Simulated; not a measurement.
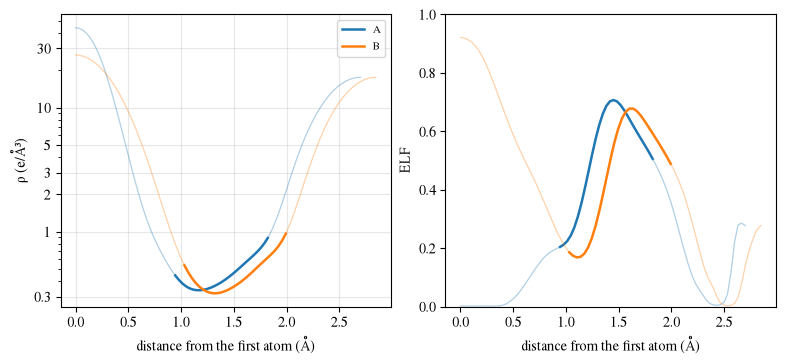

The picture shows: ZnCdTe2. Valence charge density (pseudo) and electron localisation function along straight lines between neighbouring atoms. Thin, pale parts lie inside the atomic spheres.

Space group P-4m2; a structure generated by program, which may or may not match a known phase.

The calculation used DFT PBE, scalar-relativistic, plane waves, PAW.

Core electrons are frozen (PAW), and the valence fields are smoothed inside the atomic spheres.

### Which curve belongs to which contact (Cd–Te and Zn–Te)? The first atom named is at distance zero.

Curve A: Zn–Te (2.70 Å): ρ at the midpoint is about 0.38 e/Å³, with its minimum of 0.34 e/Å³ about 1.2 Å from Zn; the ELF peaks at about 0.70 in the valence shell of Te, 1.2 Å from its nucleus, and is about 0.65 at the midpoint. Curve B: Cd–Te (2.85 Å): the density is about 0.33 e/Å³ at the midpoint; the ELF is about 0.50 at the midpoint and 0.15 at its lowest between the atoms.

The PBE cell relaxation behind this (4 atoms in its input) took 74 s of wall time on one thread of Intel Xeon at 2.7 GHz, with a peak memory of 0.47 GiB. The host was shared, and the program was a development build.
